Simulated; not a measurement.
```
Y Sb
1.0
     0.00000   -3.26502    3.26502
    -3.26502    3.26502    0.00000
    -7.41921   -7.41921   -7.41921
Y Sb
3 3
Direct
  0.00000 0.00000 0.99165
  0.33333 0.66667 0.65832
  0.66667 0.33333 0.32499
  0.00000 0.00000 0.75835
  0.33333 0.66667 0.42501
  0.66667 0.33333 0.09168
```

Space group R3m; started from the zincblende prototype, which need not be the ambient phase; changed on purpose from its base cell (epitaxial 111 strain -5.9%).

Theory: DFT, PBE, plane waves, PAW.

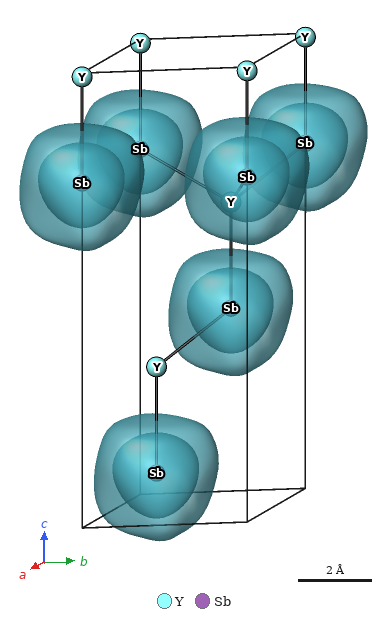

YSb. Isosurface of the ELF at 0.55 (cyan), seen slightly off an axis. Only the valence region is drawn (cores and ρ < 0.01 e/Å³ removed). Sticks mark near contacts.

In a PAW calculation such maps are meaningful between the atoms, not at the nuclei.

Question: What do the ELF domains correspond to?

Answer: The surface consists of three regions wrapped around Sb (the valence shell of each), counted in one cell of 6 atoms. Regions shared between cells count once.

Values along some short contacts:
Y–Sb (2.96 Å): the ELF peaks at about 0.65 in the valence shell of Sb, 1.3 Å from its nucleus, and is about 0.55 at the midpoint.

The PBE single point behind this (2 atoms in its input) needed 1.1 s of wall time on 4 threads of Intel Xeon Platinum 8559C (Emerald Rapids), with a peak memory of 0.48 GiB. The command was `dft run input.yaml --threads 4 --pin off --max-ram 3686MiB --backend cpu --events-out ev --progress --plain --runs-dir out`. The host was shared, so the time is rough. The program was a development build.
